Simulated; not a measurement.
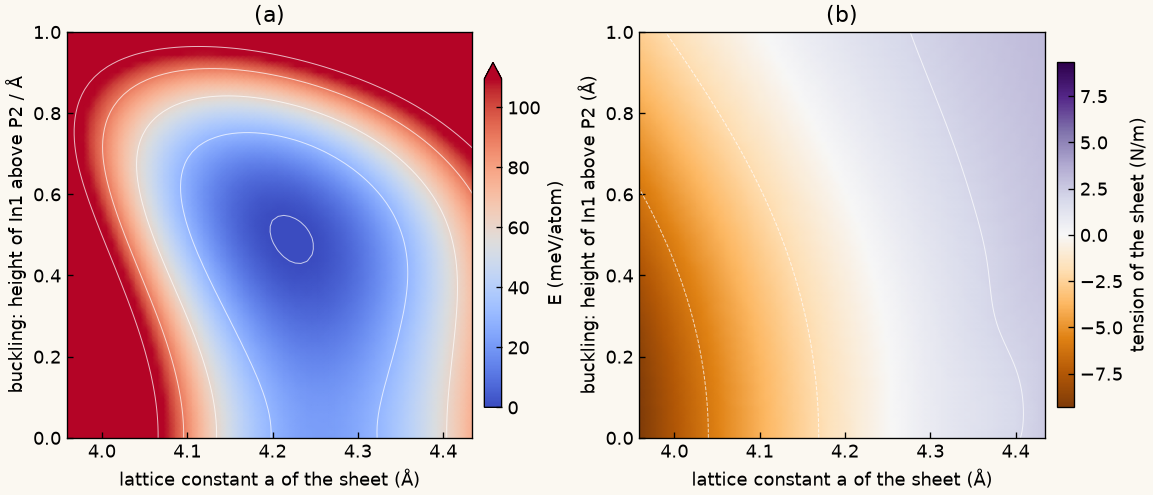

A two-dimensional sheet of InP of the honeycomb type (2 atoms in the cell). The lattice constant and the buckling of a sheet are varied, nothing relaxed. Coordinates scanned: (1) lattice constant a of the sheet (both vectors scaled alike); (2) buckling: height of In1 above P2. The scan uses an 8 × 8 grid. Points are written as (first, second). Energies: meV/atom, counted from the lowest grid point. Level of theory: DFT PBE, scalar-relativistic, plane waves, PAW. Settings: cutoff 420 eV, k-mesh 9×9×1, gaussian smearing 0.02 eV, no spin polarisation.

Panel (a) is the energy; panel (b) is the computed tension of the sheet, in N/m.

In the figure: a smooth colour map with a few white contour lines, one colour for all values above the top of the scale. Between grid points the surface is interpolated.

Question: How does the tension of the sheet vary over the map, and what is it at the lowest grid point?

Answer: It runs from −9.3 N/m at (3.959 Å, 0.000 Å) to 3.1 N/m at (4.434 Å, 1.000 Å). At the lowest grid point, (4.230 Å, 0.429 Å), it is 0.0 N/m.

PAW datasets: the set soft_1.

Timing: the run behind this (2 atoms in its input) took 11 min (wall time) on one thread of Arm Neoverse V1. Command: `dft run input.yaml --threads 1 --pin off --max-ram 3072MiB --backend cpu --events-out ev --progress --plain --runs-dir out`. The host was shared, and the program was a development build.
